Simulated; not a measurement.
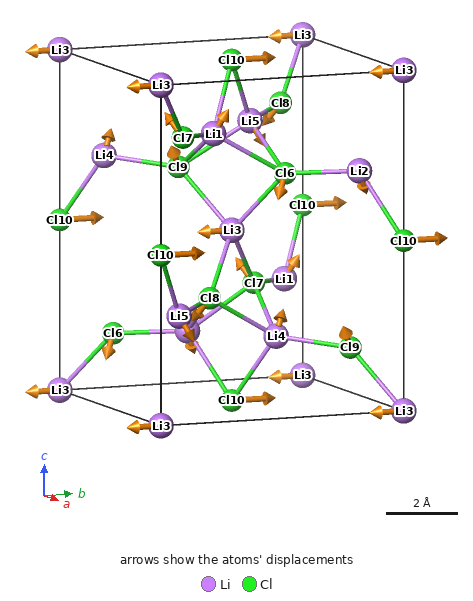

The lowest optical mode of solid LiCl (a generated structure), space group I-42m (No. 121), at the zone centre. The orange arrows are the displacements of the atoms (eigenvector over the root of the mass), of arbitrary overall length and sign. Style: ball-and-stick. Shown: the conventional cell (2 times the calculation's cell), slightly off an axis. Lengths and directions refer to the drawn axes.

The calculation used an electronic-structure code, DFT PBE, scalar-relativistic, plane waves, PAW. (plane-wave cutoff 420 eV; k-point mesh 4 × 4 × 4; occupations fixed; no spin polarisation)

Frequencies are those without the non-analytic (LO–TO) term.

Q: Is the structure stable against all modes at this point?

A: Yes: this softest mode has a real frequency, and so have all others here. That speaks for this wave vector alone: the rest of the zone isn't judged here. This is the E mode (doubly degenerate; one member of the set is drawn) at 1.20 THz, the lowest optical level, infrared- and Raman-active by symmetry. It mainly bends the Cl–Li bonds; the kinetic energy is shared as Cl 88 %, Li 12 %.

The PBE phonon run behind this took 14 min (wall time) on one thread of Arm Neoverse N1, with a peak memory of 1.6 GiB. Command: `dft run input.yaml --threads 1 --pin off --max-ram 2560MiB --backend cpu --events-out ev --progress --plain --runs-dir out`. The host was shared, and the program was a development build.
